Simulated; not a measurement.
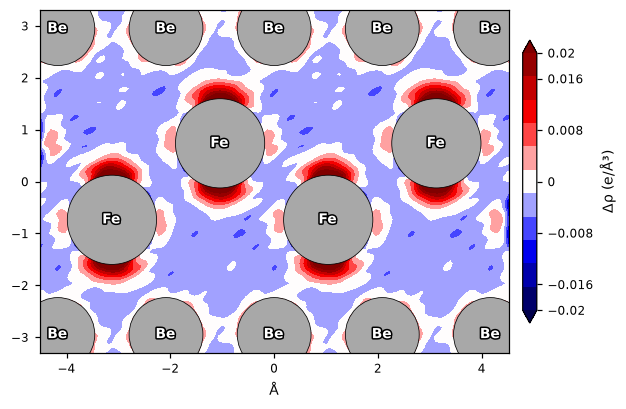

Be2Fe. Difference of the valence pseudo-densities of two functionals at the same geometry, on the (011̄) plane of the calculation cell: one of PBE and r2SCAN less the other.

Both computed with an electronic-structure code (plane waves, PAW), on the same k-point mesh. Grey discs cover the atomic cores.

**Which was subtracted from which, and what does the map show?**

It is PBE less r2SCAN. Against r2SCAN, PBE gives more density around Fe (+0.005 e/Å³ on average at 1.0 Å from the nucleus) and a change of −0.004 e/Å³ at the midpoint of Fe–Fe.

Of two timed runs behind this (inputs of 6 atoms), the shorter took 62 s of wall time and the longer 3 min, on one thread of Arm Neoverse V1. The hosts were shared with other jobs. The program was a development build.
